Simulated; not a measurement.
EuS: single-point calculation (part 3 of 3)

EuS (Fm-3m, 4 atoms in the cell); DFT PBEsol+U, non-collinear, scalar-relativistic, plane waves, PAW, Ueff = 8 eV on Eu atom 1 f; Ueff = 8 eV on Eu atom 3 f; cutoff 420 eV, 6×6×6 k-mesh, Gaussian smearing of 0.05 eV, non-collinear spins. The structure was built on a prototype by a generator; it need not be a known phase. It belongs to a series of runs on one base structure; here: canted directions held.

Geometry of the input (Å; fractional positions):
```
0.0000  2.9785  2.9785
5.9570  2.9785  2.9785
5.9570  5.9570  0.0000
Eu 0.5000  0.5000  -0.0000
S  0.0000  0.0000  0.0000
Eu 0.5000  0.5000  0.5000
S  0.0000  -0.0000  0.5000
```

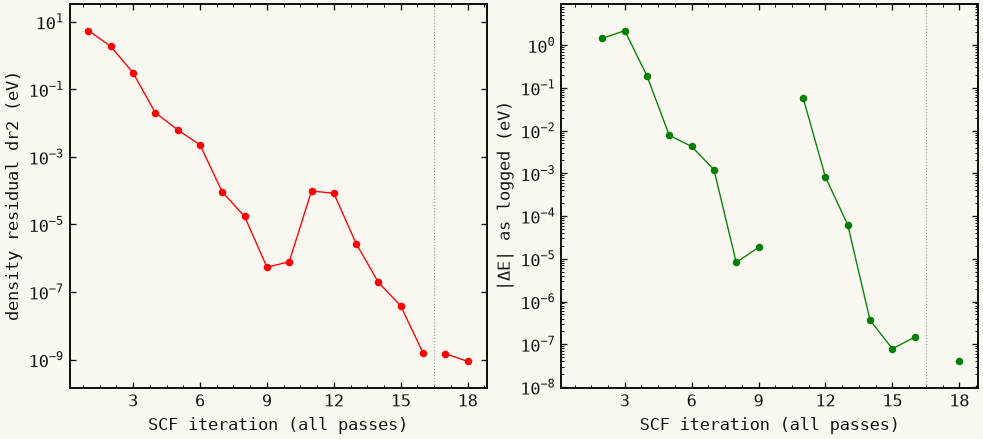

**Figure 1.** Convergence of the self-consistent field: density residual dr2 and size of the energy change against the SCF iteration. The dotted line parts a first SCF on fewer bands from the closing SCF on all bands, which starts from the first one's density. The passes take 16 and 2 iterations.

```
SCF converged after 18 iterations (16 of them on 56 bands)
Stability not checked: this state was not tested for a lower state beside it, because a magnetisation constraint still acts at the end of the SCF (magnetization_constraint; see scf.lower_state_search)
Magnetization: |M| = 9.8974 μB,  M = (+6.9985, -0.0000, +6.9985) μB
Absolute magnetization: 14.2196 μB (∫|m|, with the PAW one-centre terms)
  site 0: m = (+0.0004, -0.0000, +6.8676) μB, |m| = 6.8676 μB  (R = 1.23 Å)
  site 1: m = (-0.0454, -0.0000, -0.0221) μB, |m| = 0.0505 μB  (R = 1.23 Å)
  site 2: m = (+6.8676, -0.0000, +0.0004) μB, |m| = 6.8676 μB  (R = 1.23 Å)
  site 3: m = (-0.0221, +0.0000, -0.0454) μB, |m| = 0.0505 μB  (R = 1.23 Å)
--- Magnetisation constraints (ε_frz = 1.0e-4 eV) ---
  site  kind           target                            achieved (μB)             |Δ|max (μB)  g (eV/μB)                  λ_eff  esc  ok   flags
  0     per_site_axis  ê (+0.000, +0.000, +1.000) ≥0.00  (+0.000, +0.000, +6.868)  4.28e-4      (+8.6e-4, +0.0e0, +0.0e0)  1.000  0    yes
  2     per_site_axis  ê (+1.000, +0.000, +0.000) ≥0.00  (+6.868, +0.000, +0.000)  4.28e-4      (+0.0e0, +0.0e0, +8.6e-4)  1.000  0    yes
Free energy (F): -19106.771682 eV
Harris-Foulkes:  -19106.771682 eV  (|F-HF|=9.30e-9)
Internal energy: -19106.771682 eV  (E = F + TS)
E sigma→0 (E₀):  -19106.771682 eV
Fermi energy:    8.973141 eV
--- Per-component energies (eV) ---
  E_band       = -54.310398
  E_kinetic    = 915.415543
  E_local      = -4336.986844  (includes V_loc(G=0)·N_el)
  E_nonlocal   = 1024.291951
  E_hartree    = 1723.879444
  E_xc         = -543.691671
  E_vxc        = -579.022202  (∫ρ·V_xc dr)
  E_hubbard    = 0.265802  (on-site DFT+U / exact-exchange correction)
  E_vhub       = -55.387573  (the Hubbard potential's part of the band-sum identity)
  E_paw        = -13751.956704  (= ΣΔE_a)
  E_vpaw       = -470.379043  (= ΣTr[D̂ρ^β])
  E_aug_tail   = 0.000003  (compensation charges beyond the density's cutoff)
  E_constr_dc  = 0.000001  (∫m·b dr)
  E_ewald      = -4139.286767
  E_core_change = 1.297561  (= ΣΔE_core)
  E_smearing   = -0.000000  (= −TS)
  E_closure    = 0.000000  (closes the sum)
  E_penalty    = 0.000000  (constraint; not in F)
  Σ components = -19106.771682   (vs F -19106.771682, Δ=0.00e0)
--- Hubbard shell moments (per corrected site; Tr N, ν in electrons; μ in μ_B) ---
  shell 0: Tr N=6.9899  μ_S=(-0.0023, -0.0000, +6.9667)  μ_L=(+0.0000, +0.0000, -0.0000)  μ=(-0.0023, +0.0000, +6.9667)  ν=0.0006 along (-0.000, -0.000, +1.000)
  shell 1: Tr N=6.9899  μ_S=(+6.9667, -0.0000, -0.0023)  μ_L=(+0.0000, +0.0000, +0.0000)  μ=(+6.9667, +0.0000, -0.0023)  ν=0.0006 along (+1.000, +0.000, -0.000)
--- Specified on-site occupations, and those of the state reported ---
  electrons in the specified blocks: 13.8600 specified, 13.9798 found
  site 2 (l=f): largest change of an orbital's occupation 0.0278; electrons 6.9300 specified, 6.9899 found; spectral distance 0.0862
  site 0 (l=f): largest change of an orbital's occupation 0.0278; electrons 6.9300 specified, 6.9899 found; spectral distance 0.0862
--- Forces (eV/Å), atoms counted from 1 ---
  atom   1  Eu     0.00000000     0.00000000     0.00000000
  atom   2  S      0.00000000     0.00000000     0.00000000
  atom   3  Eu     0.00000000     0.00000000     0.00000000
  atom   4  S      0.00000000     0.00000000     0.00000000
  max |Σ_I F_I| component: 0.00e0 eV/Å
--- Stress (GPa, compression-positive) ---
       -1.609814       0.000000       0.000001
        0.000000      -1.632862       0.000000
        0.000001       0.000000      -1.632859
  P = ⅓ Tr σ = -1.6252 GPa (-16.252 kbar)
--- Band table (eV; the first three rows and the last of 68) ---
  k-point 0: bands = ["-30.6362", "-30.6233", "-27.5298", "-27.5112", "-9.6643", "-9.5311", "-9.5311", "-9.4846", "-9.4589", "-9.4589", "-7.4080", "-7.2278", "-7.2278", "-7.1587", "-7.1300", "-7.1300", "-3.2182", "-3.2170", "-2.8678", "-2.8320", "6.2391", "6.2391", "6.2595", "6.2595", "6.2625", "6.2688", "6.4554", "6.6923", "6.7291", "6.7784", "6.7784", "6.8144", "6.8144", "6.8164", "6.8563", "6.8988", "7.4461", "7.4461", "7.7122", "7.7122", "7.8834", "8.0530", "8.0530", "8.4251", "8.4434", "8.4434", "9.5014", "9.8722", "11.0890", "11.4056", "11.4721", "11.4721", "11.5135", "11.9378", "11.9378", "11.9762", "12.3539", "12.3688", "12.8228", "12.8777", "13.5941", "13.6905", "14.0057", "14.2409", "15.0824", "15.3429", "15.3429", "15.7460", "16.2009", "16.2009", "17.2216", "17.2550"]
  k-point 1: bands = ["-30.6341", "-30.6232", "-27.5269", "-27.5105", "-9.6480", "-9.5786", "-9.5201", "-9.5184", "-9.4922", "-9.4576", "-7.3884", "-7.3146", "-7.2358", "-7.2124", "-7.1718", "-7.1274", "-3.0710", "-3.0398", "-2.7401", "-2.7367", "6.0688", "6.0978", "6.2524", "6.2779", "6.2822", "6.3027", "6.4917", "6.6035", "6.6489", "6.6938", "6.7451", "6.7506", "6.7715", "6.8128", "6.8590", "6.8826", "7.0248", "7.1802", "7.2489", "7.4238", "7.4485", "7.7152", "7.7318", "7.7961", "8.0110", "8.1996", "10.2942", "10.5814", "11.5457", "11.6752", "11.6914", "11.9203", "12.0323", "12.1349", "12.1383", "12.5731", "12.8969", "13.2136", "13.3379", "13.6220", "14.3561", "14.3910", "14.6644", "14.7424", "14.9079", "14.9208", "15.0324", "15.1755", "15.5420", "15.8010", "17.5840", "17.9273"]
  k-point 2: bands = ["-30.6293", "-30.6234", "-27.5203", "-27.5104", "-9.6682", "-9.6359", "-9.6065", "-9.5163", "-9.4946", "-9.4584", "-7.4722", "-7.4319", "-7.3363", "-7.2106", "-7.1764", "-7.1270", "-2.7637", "-2.6873", "-2.5468", "-2.4944", "5.6081", "5.6139", "5.8495", "5.9330", "6.2885", "6.3059", "6.3189", "6.3469", "6.6026", "6.6230", "6.6288", "6.7662", "6.7810", "6.8090", "6.8335", "6.8476", "6.8743", "6.8965", "6.9582", "7.0025", "7.0722", "7.1956", "7.2085", "7.3703", "7.3786", "7.6998", "11.8464", "11.8684", "12.1214", "12.1422", "12.2498", "12.4879", "12.6957", "12.8705", "13.3617", "13.5587", "13.8563", "13.8702", "14.1905", "14.2322", "14.3318", "14.7768", "14.8050", "14.8225", "15.0814", "15.4482", "16.0884", "16.0970", "16.5314", "16.6184", "18.1146", "18.2433"]
  k-point 67: bands = ["-30.6206", "-30.6206", "-27.5074", "-27.5074", "-9.6772", "-9.6772", "-9.5691", "-9.5691", "-9.5437", "-9.5437", "-7.4312", "-7.4312", "-7.2793", "-7.2793", "-7.2504", "-7.2504", "-2.8697", "-2.8697", "-2.8300", "-2.8300", "6.2602", "6.2602", "6.2818", "6.2818", "6.2912", "6.2912", "6.4600", "6.4600", "6.6733", "6.6733", "6.6996", "6.6996", "6.8271", "6.8271", "6.8497", "6.8497", "6.8826", "6.8826", "7.4880", "7.4880", "7.4894", "7.4894", "7.9109", "7.9109", "7.9147", "7.9147", "9.5094", "9.5094", "9.8876", "9.8876", "13.4785", "13.4785", "13.5342", "13.5342", "14.0118", "14.0118", "14.1960", "14.1960", "15.1130", "15.1130", "15.1521", "15.1521", "15.3240", "15.3240", "15.7849", "15.7849", "16.1846", "16.1846", "16.3719", "16.3719", "17.2216", "17.2216"]
Occupation matrices written to [file]
--- Löwdin populations: 4 sites ---
  site symbol       q [e]
     0     Eu     16.7038
     1      S      6.2656
     2     Eu     16.7038
     3      S      6.2656
  spilling = 0.001328 (of n_electrons = 46.000000)
--- Occupation matrices: 2 shells (run DFT+U table (all-electron-ortho-atomic); ε = 7.24e-3) ---
  Eu0 f_4F: site group Oh (m-3m); on the run's cell D4h (4/mmm)
  Eu0 f_4F spinor Tr n = 6.9899  λ = 0.000 0.001 0.001 0.001 0.003 0.003 0.003 0.996 0.996 0.996 0.998 0.998 0.998 0.998  [7× z3 0.14 (T1u 0.43) T1u(0.43)/Eu(0.57) | 7× z3 0.14 (T1u 0.43) T1u(0.43)/Eu(0.57)]
  specified occupation → Eu0 f_4F spinor: matrix, ‖Δ‖_F = 0.0862, Tr Δ = -0.0599, displaced = 0.1583, d_λ = 0.0862; orbital distance = 0.0009
  Eu2 f_4F: site group Oh (m-3m); on the run's cell D4h (4/mmm)
  Eu2 f_4F spinor Tr n = 6.9899  λ = 0.000 0.001 0.001 0.001 0.003 0.003 0.003 0.996 0.996 0.996 0.998 0.998 0.998 0.998  [7× z3 0.14 (T1u 0.43) T1u(0.43)/Eu(0.57) | 7× z3 0.14 (T1u 0.43) T1u(0.43)/Eu(0.57)]
  specified occupation → Eu2 f_4F spinor: matrix, ‖Δ‖_F = 0.0862, Tr Δ = -0.0599, displaced = 0.1583, d_λ = 0.0862; orbital distance = 0.0009
  Tr n, λ and their labels are of the run-group-symmetrised matrices; stabiliser: 64 of 64 elements of G0×{1,Θ} up to a turn of all spins (closed), max defect 3.3e-7 at τ = 1.5e-3
```

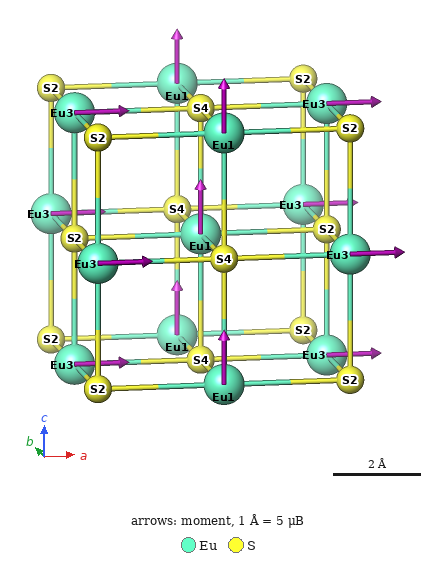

**Figure 2.** Magnetic moments of the sites as pink arrows (ball-and-stick view of the cell 2 times as large as that of the calculation, set on its symmetry axes, seen slightly off an axis; atoms are numbered from 1 in the order of the input); small moments hardly show. Site moments: Eu1, Eu3 (6.53 μB). They are counted near the atoms and needn't add up to the moment of the cell.

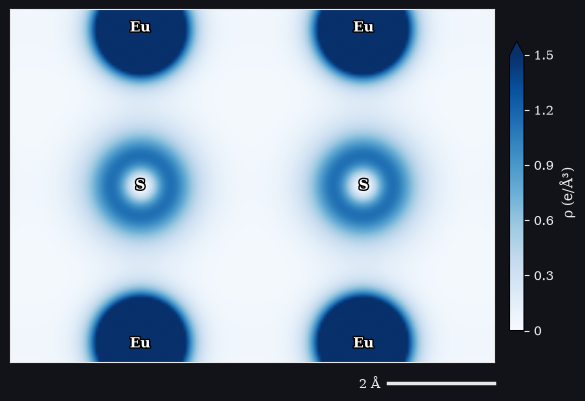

**Figure 3.** Valence charge density (pseudo) on the (001) plane of the calculation cell. Atoms in the plane: Eu and S. Eu–S (2.98 Å): ρ is about 0.2 e/Å³ halfway. Away from the nuclei the density in this plane falls to 0.02 e/Å³ at its lowest. In a PAW calculation such maps are meaningful between the atoms, not at the nuclei.

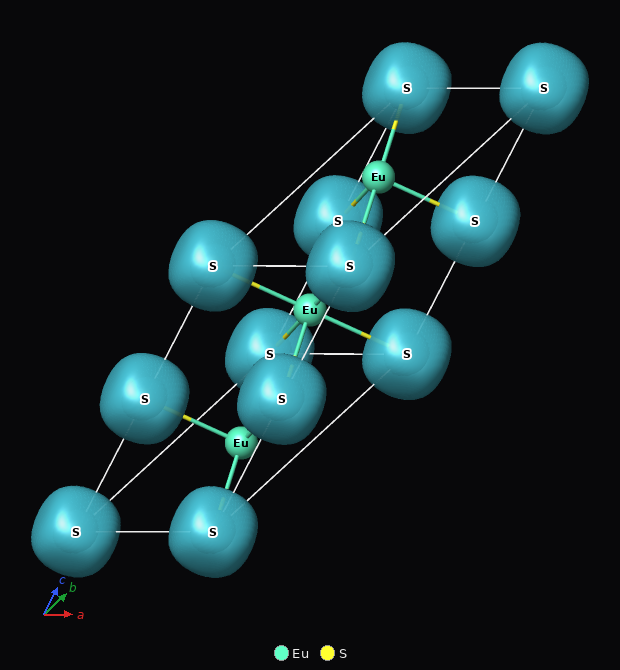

**Figure 4.** Isosurface of the ELF at 0.75 (cyan), seen at an oblique angle. Only the valence region is drawn (cores and ρ < 0.01 e/Å³ removed). Sticks mark near contacts. The outline is the calculation cell. Values along the shortest contacts: Eu–S (2.98 Å): the ELF peaks at about 0.85 in the valence shell of S, 0.9 Å from its nucleus, and drops to about 0.10 between the two atoms (ionic bonding with no shared pair).

Cost: the run behind this (4 atoms in its input) took 88 s (wall time) on 4 threads of Arm Neoverse V2, with a peak memory of 1.3 GiB. Launch command: `dft run input.yaml --threads 4 --pin off --max-ram 6144MiB --backend cpu --events-out ev --progress --plain --runs-dir out`. The host was shared with other jobs. The program was a development build.
